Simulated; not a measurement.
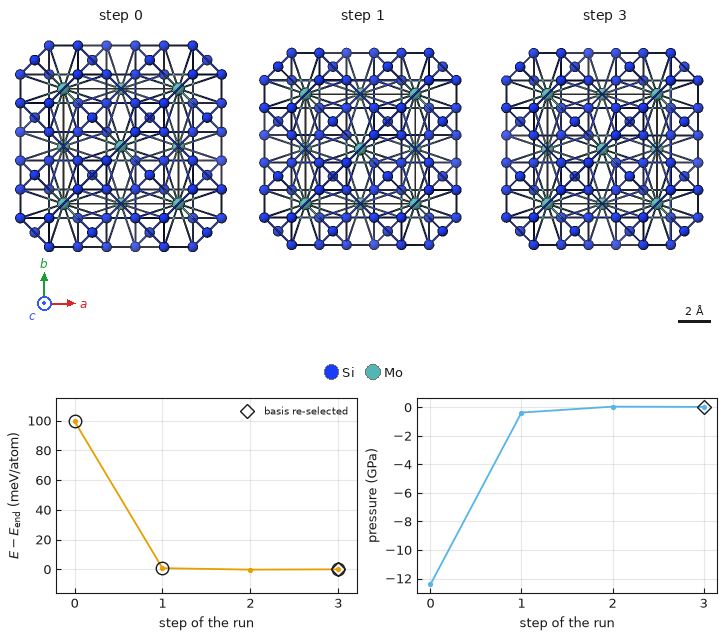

Frames of a relaxation of solid Si₅Mo (a generated structure, set up in F-43m) (coarse preliminary run), marked on the history of the run. A ball-and-stick model of the conventional cell (4 times the calculation's cell), seen along the c axis. Lengths and directions refer to the drawn axes.

Theory: DFT PBE, scalar-relativistic, plane waves, PAW. Settings: plane-wave cutoff 420 eV; k-point mesh 4 × 4 × 4; occupations gaussian; smearing width 0.1 eV; no spin polarisation; cell and atoms relaxed; force threshold 0.04 eV/Å; at most 70 steps.

> Describe the path.

Over 2 accepted moves (3 points after the start) the energy falls by 99.5 meV per atom. Largest force component: 0.22 eV/Å at the start, 0.0091 eV/Å at the end. Pressure: −12.41 GPa at the start and 0.03 GPa at the end. The SCF was repeated once at an unchanged geometry on a basis and grid sized afresh for the cell, which shifted the energy by 0.2 meV per atom at most. The largest moves relative to the cell, 0.005 Å, are those of Si atoms. Mo stays in place. The volume changes by −13.5 %, with a = b = c 7.323 → 6.976 Å (−4.7 %). Among the contacts that change: Mo–Si 3.171 → 3.021 Å, Mo–Si 3.037 → 2.892 Å, Si–Si 2.597 → 2.466 Å. The space group stays F-43m (No. 216). Energy changes below include the shifts from bases selected anew. From step 0 to 1: volume −13.1 %, energy −98.7 meV per atom. From step 1 to 3: volume −0.5 %, energy −0.8 meV per atom.

Cost: the PBE cell relaxation behind this (6 atoms in its input) took 7.7 s on one thread of Intel Xeon at 2.7 GHz, with a peak memory of 0.36 GiB. Command: `dft run input.yaml --threads 1 --pin off --max-ram 2560MiB --backend cpu --events-out ev --progress --plain --runs-dir out`. The host was shared, and the program was a development build.
